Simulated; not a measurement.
# La2O3: geometry relaxation (part 1 of 2)

- system: La2O3 (P4/mmm, 5 atoms in the cell)
- method: DFT PBE, scalar-relativistic, plane waves, PAW, no spin polarisation

The structure was made by a generator, so it may or may not be a known phase.

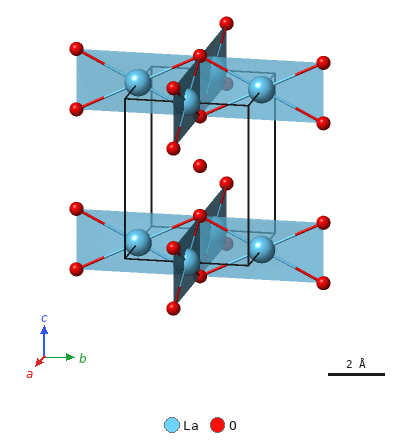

The structure as given in the input (polyhedral view of the cell of the calculation, seen slightly off an axis; polyhedra are completed across the faces of the cell).

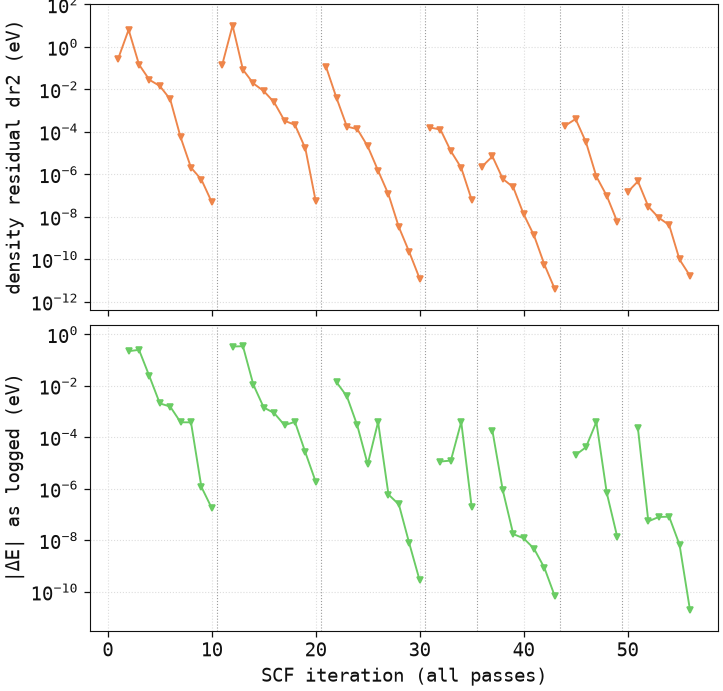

Convergence of the self-consistent field: density residual dr2 and size of the energy change against the SCF iteration. The dotted lines part the SCF passes of the relaxation: geometry steps, rejected trials and re-solves on a re-selected basis. The 7 passes take 5 to 10 iterations each, 56 in all.

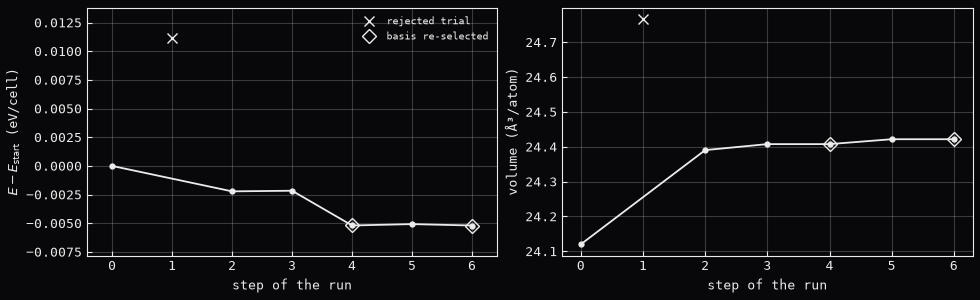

Progress of the relaxation, step by step (the first geometry is step 0 here and step 1 in the log).

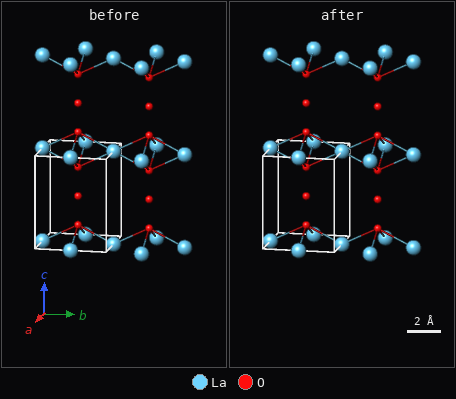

Before (left) and after (right) the relaxation, at one scale (ball-and-stick view of the cell of the calculation, repeated 1 × 2 × 2, seen slightly off an axis). The largest moves relative to the cell, 0.005 Å, are those of O3 and O4. La stays in place. Cell: a = b 4.513 → 4.541 Å (+0.6 %), c 5.922 → 5.921 Å (0.0 %). Volume +1.3 %. Distances before and after: La1–O3 2.519 → 2.529 Å. The space group stays P4/mmm (No. 123). After 4 geometry steps the energy has fallen by 5.1 meV per cell of the calculation. Largest force component: 0.033 eV/Å at the start, 0.00093 eV/Å at the end. The pressure goes from 0.76 to 0.00 GPa. The line search rejected the trial step at point 1 (counted from 0) and went back. 1 further SCF at an unchanged geometry re-selected the plane-wave basis for the new cell. The energy change given includes the shifts at the re-selections in mid-walk, which come without any move. A last SCF at the same geometry on a re-selected plane-wave basis shifts the energy by −0.1 meV per cell of the calculation. (Atoms are counted from 1 in the order of the input.)

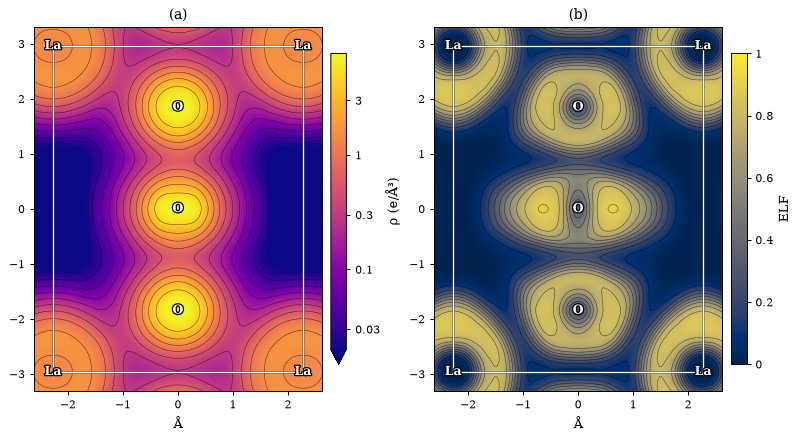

(a) valence electron density; (b) electron localisation function on the (100) plane of the conventional cell. The section cuts through La and O sites. La–O (2.53 Å): ρ is about 0.38 e/Å³ halfway; the ELF is about 0.20 at the midpoint; a polar contact without a shared pair, in a metal. Away from the nuclei the density in this plane falls to 0.006 e/Å³ at its lowest. The strong features right at La lie inside the PAW spheres (semicore, d or f shells) and say nothing about bonding. In a PAW calculation such maps are meaningful between the atoms, not at the nuclei.

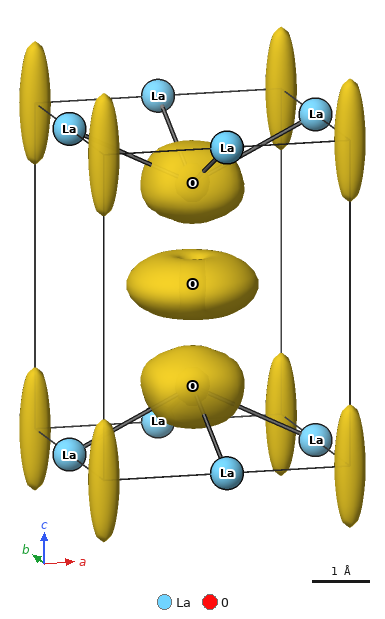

Isosurface of the ELF at 0.65 (yellow), seen slightly off an axis. Only the valence region is drawn (cores and ρ < 0.01 e/Å³ removed). Sticks mark near contacts. The outline is the cell set on symmetry axes. Values along some short contacts: La–O (2.53 Å): the ELF is about 0.20 at the midpoint (no shared pair; the contact is polar).

These pictures come from the run below.

Input
```yaml
crystal:
  lattice:
    - [4.5129254842, 0.0, 0.0]
    - [0.0, 4.5129254842, 0.0]
    - [0.0, 0.0, 5.9215252901]
  atoms:
    - { symbol: La, position: [0.0, 0.5, 0.0] }
    - { symbol: La, position: [0.5, 0.0, 0.0] }
    - { symbol: O, position: [0.5, 0.5, 0.1889346979] }
    - { symbol: O, position: [0.5, 0.5, 0.8110653021] }
    - { symbol: O, position: [0.5, 0.5, 0.5] }
basis:
  ecutwfc: 420
kpoints:
  mp_grid: { grid: [8, 8, 6] }
hamiltonian:
  xc: pbe
scf:
  occupations: { method: gaussian, width: 0.1 }
output:
  forces: true
  stress: true
  eigenvalues: true
  write_density: true
  write_potential: true
  elf: true
  volumetric_format: npy
relax:
  adjacent_minimum: "off"
  f_tol: 0.01
  max_steps: 80
  cell: { stress_tol: 0.05 }
```

Run as:
```bash
dft run input.yaml --threads 1 --pin off --max-ram 2560MiB --backend cpu --events-out ev --progress --plain --runs-dir out
```

What the program printed
```
Engine: dft, x86_64-unknown-linux-gnu
Pseudopotentials: kind: paw
Pseudopotential: La, paw, valence charge 11, recommended cutoff 420 eV (normal), La.paw
Pseudopotential: O, paw, valence charge 6, recommended cutoff 420 eV (normal), O.paw
Functional definition: PBE
  parameter kappa = 0.804
  parameter beta = 0.06672455060314922
  exchange = pbe_x(kappa = kappa, mu = beta*pi^2/3)
  correlation = pbe_c(beta = beta)
Crystal: 5 atoms, lattice volume = 120.601 Å³
Basis set: ecut = 420 eV, 2347 PW (Γ), exchange–correlation on 64×64×80 points (8 copies of the dense FFT grid, shifted against one another)
Bands: 25, of which v1, the nominal top of the filled ones, is band 20 counted from 1 (19 counted from 0)
Symmetry: 16 space group operations
Space group: P4/mmm (ITA 123), of the structure as read, at distance tolerance 4.9e-5 Å
k-points: 60 of 384
Non-local potential: La, projectors of the file, l = 0: 3, l = 1: 2, l = 2: 2, l = 3: 3
Non-local potential: O, projectors of the file, l = 0: 2, l = 1: 2, l = 2: 1
PAW form: soft (Blöchl's): semilocal exchange-correlation on the pseudo side does not see the compensation charge
PAW one-centre angular grid: La, 590 points (default); XC on 64 Gauss nodes
PAW one-centre angular grid: O, 110 points (default); XC on 64 Gauss nodes
Initial density: superposition of atomic densities (neutral atoms: chi_scale 0, normalization atom), corrected by the library's trained network
Initial wavefunctions: pseudopotential atomic-orbital guess
Functional: x = pbe(κ = 0.804, μ = 0.2195149727645171), c = pbe(β = 0.06672455060314922)
SCF iter   1: F=—  HF=-14200.108578 eV  |F-HF|=—  |Δ(HF+E_count)|=         —  Δρ=1.13e-2  dr2=2.84e-1  ethr=1.77e-3  ⟨swp⟩=5.1  Hψ=6950  notcnv=0
preconditioner: auto → LDOS  [metal: Δε(μ)=0.068 eV  Ē_g=11.195 eV  σ=0.100 eV  W_gap=0.35  n_scr=28 (ndim 8)  ℏωp=20.3 eV  f_vac=0.215  D(μ)=2.27/eV (n_scr^D=14)  β→1.0]
SCF iter   2: F=—  HF=-14200.329401 eV  |F-HF|=—  |Δ(HF+E_count)|=   2.21e-1  Δρ=5.52e-2  dr2=6.47e0  ethr=7.09e-4  ⟨swp⟩=4.3  Hψ=4104  notcnv=0  defer=26  recentre
SCF iter   3: F=—  HF=-14200.081833 eV  |F-HF|=—  |Δ(HF+E_count)|=   2.48e-1  Δρ=7.80e-3  dr2=1.48e-1  ethr=7.09e-4  ⟨swp⟩=4.4  Hψ=4198  notcnv=0  defer=17
SCF iter   4: F=—  HF=-14200.058422 eV  |F-HF|=—  |Δ(HF+E_count)|=   2.34e-2  Δρ=3.70e-3  dr2=2.82e-2  ethr=3.71e-4  ⟨swp⟩=3.2  Hψ=2196  notcnv=0  defer=19
SCF iter   5: F=—  HF=-14200.056357 eV  |F-HF|=—  |Δ(HF+E_count)|=   2.07e-3  Δρ=3.02e-3  dr2=1.45e-2  ethr=7.04e-5  ⟨swp⟩=2.2  Hψ=2249  notcnv=0  defer=19
SCF iter   6: F=—  HF=-14200.054804 eV  |F-HF|=—  |Δ(HF+E_count)|=   1.55e-3  Δρ=1.20e-3  dr2=3.42e-3  ethr=3.62e-5  ⟨swp⟩=2.0  Hψ=1898  notcnv=0  defer=19
SCF iter   7: F=—  HF=-14200.054422 eV  |F-HF|=—  |Δ(HF+E_count)|=   3.82e-4  Δρ=1.81e-4  dr2=5.58e-5  ethr=8.54e-6  ⟨swp⟩=2.0  Hψ=1855  notcnv=0  defer=19
SCF iter   8: F=—  HF=-14200.054043 eV  |F-HF|=—  |Δ(HF+E_count)|=   3.79e-4  Δρ=4.37e-5  dr2=2.07e-6  ethr=1.39e-7  ⟨swp⟩=2.5  Hψ=2723  notcnv=0  defer=18
SCF iter   9: F=—  HF=-14200.054044 eV  |F-HF|=—  |Δ(HF+E_count)|=   1.18e-6  Δρ=1.78e-5  dr2=5.65e-7  ethr=5.18e-9  ⟨swp⟩=2.0  Hψ=2617  notcnv=0  defer=18
SCF iter  10: F=-14200.054044 eV  HF=-14200.054044 eV  |F-HF|=4.60e-10  |Δ(HF+E_count)|=   1.76e-7  Δρ=5.37e-6  dr2=4.90e-8  ethr=2.50e-10  ⟨swp⟩=14.3  Hψ=13689  notcnv=0
SCF 1 converged in 10 iterations: F = -14200.054044 eV  dr2 = 4.90e-8
  greatest PAW one-centre occupation: 0.971 electrons in one spin orbital (limit 2), on the La atom at site 1 (counted from 0), in its partial waves of l = 0
relax step   1: F+E_penalty+E_count = -14200.05404419 eV  Δ(F+E_penalty+E_count) = +0.000e0 eV  max|allowed force component| = 3.254e-2 eV/Å  Δτ_max = 0.0000 Å  P = +0.764 GPa  Ω = 120.601 Å³  (10 SCF iters, dr2 threshold 1.00e-7 eV, accepted)
Crystal: 5 atoms, lattice volume = 123.837 Å³
Basis set: ecut = 420 eV, 2427 PW (Γ), exchange–correlation on 64×64×80 points (8 copies of the dense FFT grid, shifted against one another)
Initial density: handed on by an earlier stage of this run
Initial wavefunctions: those handed on with the density
iter 1 solved again at ethr=3.50e-4 eV; its pass at ethr=3.10e-3 eV (dr2=1.40e-1 eV) is discarded
SCF iter   1: F=—  HF=-14200.065399 eV  |F-HF|=—  |Δ(HF+E_count)|=         —  Δρ=8.21e-3  dr2=1.42e-1  ethr=3.50e-4  ⟨swp⟩=1.0  Hψ=11101  notcnv=0
preconditioner: auto → LDOS  [metal: Δε(μ)=0.083 eV  Ē_g=10.991 eV  σ=0.100 eV  W_gap=0.39  n_scr=28 (ndim 8)  ℏωp=20.0 eV  f_vac=0.219  D(μ)=1.43/eV (n_scr^D=6)  β→1.0]
SCF iter   2: F=—  HF=-14200.400514 eV  |F-HF|=—  |Δ(HF+E_count)|=   3.35e-1  Δρ=6.80e-2  dr2=1.02e1  ethr=3.50e-4  ⟨swp⟩=4.2  Hψ=4042  notcnv=0  defer=10  recentre
SCF iter   3: F=—  HF=-14200.056892 eV  |F-HF|=—  |Δ(HF+E_count)|=   3.44e-1  Δρ=5.88e-3  dr2=8.45e-2  ethr=3.50e-4  ⟨swp⟩=3.8  Hψ=3878  notcnv=0  defer=14
SCF iter   4: F=—  HF=-14200.045871 eV  |F-HF|=—  |Δ(HF+E_count)|=   1.10e-2  Δρ=2.96e-3  dr2=1.91e-2  ethr=2.11e-4  ⟨swp⟩=2.2  Hψ=2066  notcnv=0  defer=11
SCF iter   5: F=—  HF=-14200.044441 eV  |F-HF|=—  |Δ(HF+E_count)|=   1.43e-3  Δρ=1.77e-3  dr2=8.33e-3  ethr=4.76e-5  ⟨swp⟩=1.2  Hψ=1500  notcnv=0  defer=11
SCF iter   6: F=—  HF=-14200.043568 eV  |F-HF|=—  |Δ(HF+E_count)|=   8.73e-4  Δρ=9.62e-4  dr2=2.47e-3  ethr=2.08e-5  ⟨swp⟩=1.3  Hψ=1504  notcnv=0  defer=11
SCF iter   7: F=—  HF=-14200.043274 eV  |F-HF|=—  |Δ(HF+E_count)|=   2.94e-4  Δρ=3.78e-4  dr2=3.33e-4  ethr=6.17e-6  ⟨swp⟩=1.9  Hψ=1851  notcnv=0  defer=11
SCF iter   8: F=—  HF=-14200.042877 eV  |F-HF|=—  |Δ(HF+E_count)|=   3.97e-4  Δρ=2.89e-4  dr2=2.13e-4  ethr=8.34e-7  ⟨swp⟩=1.2  Hψ=1507  notcnv=0  defer=11
SCF iter   9: F=—  HF=-14200.042851 eV  |F-HF|=—  |Δ(HF+E_count)|=   2.61e-5  Δρ=8.35e-5  dr2=1.68e-5  ethr=5.33e-7  ⟨swp⟩=1.9  Hψ=1833  notcnv=0  defer=11
SCF iter  10: F=-14200.042849 eV  HF=-14200.042849 eV  |F-HF|=3.34e-8  |Δ(HF+E_count)|=   1.86e-6  Δρ=7.02e-6  dr2=5.39e-8  ethr=1.25e-9  ⟨swp⟩=15.2  Hψ=14583  notcnv=0
SCF 2 converged in 10 iterations: F = -14200.042849 eV  dr2 = 5.39e-8
relax step   2: F+E_penalty+E_count = -14200.04284926 eV  Δ(F+E_penalty+E_count) = +1.119e-2 eV  max|allowed force component| = 6.613e-2 eV/Å  Δτ_max = 0.0072 Å  P = -0.996 GPa  Ω = 123.837 Å³  energy of the carried Pulay correction = -5.887e-3 eV  (10 SCF iters, dr2 threshold 5.00e-7 eV, rejected (line search))
Crystal: 5 atoms, lattice volume = 121.952 Å³
Basis set: ecut = 420 eV, 2371 PW (Γ), exchange–correlation on 64×64×80 points (8 copies of the dense FFT grid, shifted against one another)
iter 1 solved again at ethr=2.84e-4 eV; its pass at ethr=3.10e-3 eV (dr2=1.14e-1 eV) is discarded
SCF iter   1: F=—  HF=-14200.066336 eV  |F-HF|=—  |Δ(HF+E_count)|=         —  Δρ=7.01e-3  dr2=1.13e-1  ethr=2.84e-4  ⟨swp⟩=1.0  Hψ=10694  notcnv=0
preconditioner: auto → LDOS  [metal: Δε(μ)=0.058 eV  Ē_g=10.947 eV  σ=0.100 eV  W_gap=0.32  n_scr=28 (ndim 8)  ℏωp=20.2 eV  f_vac=0.215  D(μ)=2.92/eV (n_scr^D=18)  β→1.0]
SCF iter   2: F=—  HF=-14200.052506 eV  |F-HF|=—  |Δ(HF+E_count)|=   1.38e-2  Δρ=2.95e-3  dr2=3.96e-3  ethr=2.82e-4  ⟨swp⟩=2.5  Hψ=2255  notcnv=0  defer=1
SCF iter   3: F=—  HF=-14200.056376 eV  |F-HF|=—  |Δ(HF+E_count)|=   3.87e-3  Δρ=3.88e-4  dr2=1.77e-4  ethr=9.89e-6  ⟨swp⟩=2.1  Hψ=2622  notcnv=0  defer=1
SCF iter   4: F=—  HF=-14200.056662 eV  |F-HF|=—  |Δ(HF+E_count)|=   2.86e-4  Δρ=3.11e-4  dr2=1.35e-4  ethr=4.44e-7  ⟨swp⟩=2.0  Hψ=2649  notcnv=0  defer=1
SCF iter   5: F=—  HF=-14200.056653 eV  |F-HF|=—  |Δ(HF+E_count)|=   8.88e-6  Δρ=1.31e-4  dr2=2.09e-5  ethr=3.37e-7  ⟨swp⟩=2.0  Hψ=2033  notcnv=0  defer=1
SCF iter   6: F=—  HF=-14200.056261 eV  |F-HF|=—  |Δ(HF+E_count)|=   3.92e-4  Δρ=2.52e-5  dr2=1.49e-6  ethr=5.22e-8  ⟨swp⟩=2.0  Hψ=2259  notcnv=0  defer=1
SCF iter   7: F=—  HF=-14200.056261 eV  |F-HF|=—  |Δ(HF+E_count)|=   5.94e-7  Δρ=8.88e-6  dr2=1.13e-7  ethr=3.74e-9  ⟨swp⟩=2.7  Hψ=2655  notcnv=0  defer=1
SCF iter   8: F=—  HF=-14200.056262 eV  |F-HF|=—  |Δ(HF+E_count)|=   2.45e-7  Δρ=1.61e-6  dr2=3.25e-9  ethr=2.83e-10  ⟨swp⟩=2.2  Hψ=2178  notcnv=0  defer=1
SCF iter   9: F=—  HF=-14200.056262 eV  |F-HF|=—  |Δ(HF+E_count)|=   7.56e-9  Δρ=4.30e-7  dr2=2.18e-10  ethr=8.12e-12  ⟨swp⟩=2.5  Hψ=2739  notcnv=0  defer=1
SCF iter  10: F=-14200.056262 eV  HF=-14200.056262 eV  |F-HF|=1.82e-12  |Δ(HF+E_count)|=  2.75e-10  Δρ=9.94e-8  dr2=1.22e-11  ethr=1.00e-12  ⟨swp⟩=10.4  Hψ=9457  notcnv=0
SCF 3 converged in 10 iterations: F = -14200.056262 eV  dr2 = 1.22e-11
relax step   3: F+E_penalty+E_count = -14200.05626173 eV  Δ(F+E_penalty+E_count) = -2.218e-3 eV  max|allowed force component| = 3.046e-2 eV/Å  Δτ_max = 0.0037 Å  P = +0.027 GPa  Ω = 121.952 Å³  energy of the carried Pulay correction = -2.478e-3 eV  (10 SCF iters, accepted)
Crystal: 5 atoms, lattice volume = 122.038 Å³
iter 1 solved again at ethr=4.03e-7 eV; its pass at ethr=3.10e-3 eV (dr2=1.61e-4 eV) is discarded
SCF iter   1: F=—  HF=-14200.056623 eV  |F-HF|=—  |Δ(HF+E_count)|=         —  Δρ=2.14e-4  dr2=1.60e-4  ethr=4.03e-7  ⟨swp⟩=2.9  Hψ=10465  notcnv=0
preconditioner: auto → LDOS  [metal: Δε(μ)=0.090 eV  Ē_g=10.974 eV  σ=0.100 eV  W_gap=0.41  n_scr=28 (ndim 8)  ℏωp=20.2 eV  f_vac=0.216  D(μ)=1.64/eV (n_scr^D=6)  β→1.0]
SCF iter   2: F=—  HF=-14200.056612 eV  |F-HF|=—  |Δ(HF+E_count)|=   1.14e-5  Δρ=2.43e-4  dr2=1.28e-4  ethr=4.00e-7  ⟨swp⟩=2.0  Hψ=2079  notcnv=0
SCF iter   3: F=—  HF=-14200.056599 eV  |F-HF|=—  |Δ(HF+E_count)|=   1.24e-5  Δρ=9.12e-5  dr2=1.24e-5  ethr=3.19e-7  ⟨swp⟩=2.0  Hψ=2031  notcnv=0
SCF iter   4: F=—  HF=-14200.056207 eV  |F-HF|=—  |Δ(HF+E_count)|=   3.93e-4  Δρ=4.02e-5  dr2=2.02e-6  ethr=3.09e-8  ⟨swp⟩=2.0  Hψ=2524  notcnv=0
SCF iter   5: F=-14200.056207 eV  HF=-14200.056206 eV  |F-HF|=7.88e-8  |Δ(HF+E_count)|=   2.00e-7  Δρ=7.96e-6  dr2=6.36e-8  ethr=1.61e-10  ⟨swp⟩=9.9  Hψ=12096  notcnv=0
SCF 4 converged in 5 iterations: F = -14200.056207 eV  dr2 = 6.36e-8
```

Cost: the PBE cell relaxation behind this (5 atoms in its input) took 83 s of wall time on one thread of Intel Xeon Platinum 8488C (Sapphire Rapids), with a peak memory of 0.54 GiB. The host was shared, so the time is rough. The program was a development build.
